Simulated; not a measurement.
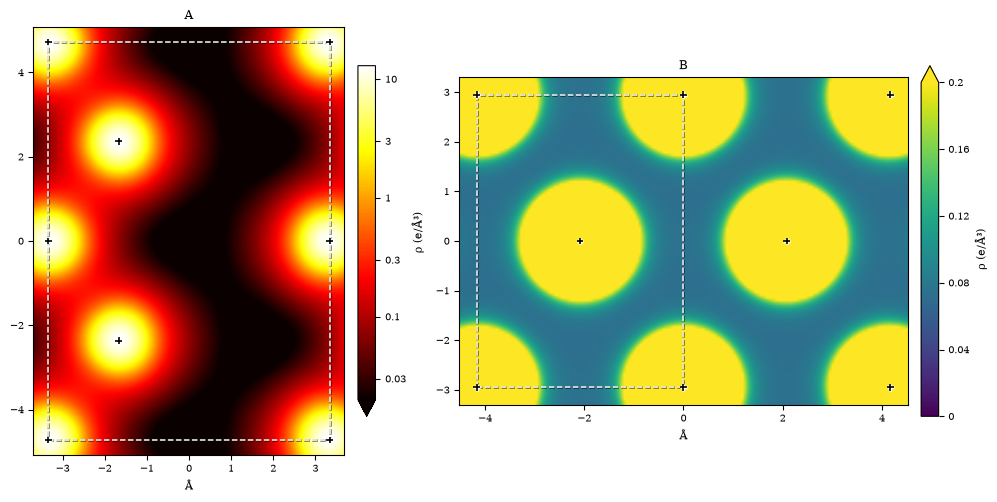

The valence electron density of 2 systems, each on a plane through atoms (crosses mark nuclei in the plane).

Method: DFT, RPBE, plane waves (420 eV) with PAW, scalar-relativistic.

System 1: Yb, the (110) plane of the conventional cell. Space group Im-3m; set up as Yb, bcc; a generated structure, not necessarily the stable one; changed on purpose from its base cell (volume × 0.96); computed without spin polarisation; no Hubbard U on the f states and no spin–orbit coupling.

```yaml
crystal:
  lattice:
    - [4.16904, 0.00000, 0.00000]
    - [0.00000, 4.16904, 0.00000]
    - [0.00000, 0.00000, 4.16904]
  atoms:
    - { symbol: Yb, position: [0.00000, 0.00000, 0.00000] }
    - { symbol: Yb, position: [0.50000, 0.50000, 0.50000] }
```

System 2: In, the (110) plane of the conventional cell. Space group Fd-3m; set up as In, diamond; a generated structure, not necessarily the stable one; changed on purpose from its base cell (volume × 0.92).

```cif
data_structure
_symmetry_space_group_name_H-M 'P 1'
_symmetry_Int_Tables_number 1
_cell_length_a 6.6819
_cell_length_b 6.6819
_cell_length_c 6.6819
_cell_angle_alpha 90.000
_cell_angle_beta 90.000
_cell_angle_gamma 90.000
_cell_volume 298.33
loop_
_atom_site_label
_atom_site_type_symbol
_atom_site_fract_x
_atom_site_fract_y
_atom_site_fract_z
_atom_site_occupancy
In1 In 0.75000 0.25000 0.25000 1
In2 In 0.25000 0.75000 0.25000 1
In3 In 0.25000 0.25000 0.75000 1
In4 In 0.75000 0.75000 0.75000 1
In5 In 0.50000 0.00000 0.00000 1
In6 In 0.00000 0.50000 0.00000 1
In7 In 0.00000 0.00000 0.50000 1
In8 In 0.50000 0.50000 0.50000 1
```

Q: Which map belongs to which system?

A: Panel A is system 2, In: the plane holds In. In–In (2.89 Å): ρ is about 0.25 e/Å³ halfway. Panel B is system 1, Yb: the plane holds Yb. Yb–Yb (3.61 Å): ρ at the midpoint is about 0.07 e/Å³.

Of two timed runs behind this (RPBE equation of state), the shorter took 1 s of wall time and the longer 1.2 s, on 2 threads of Intel Xeon 6975P-C (Granite Rapids). The hosts were shared with other jobs. The program was a development build.
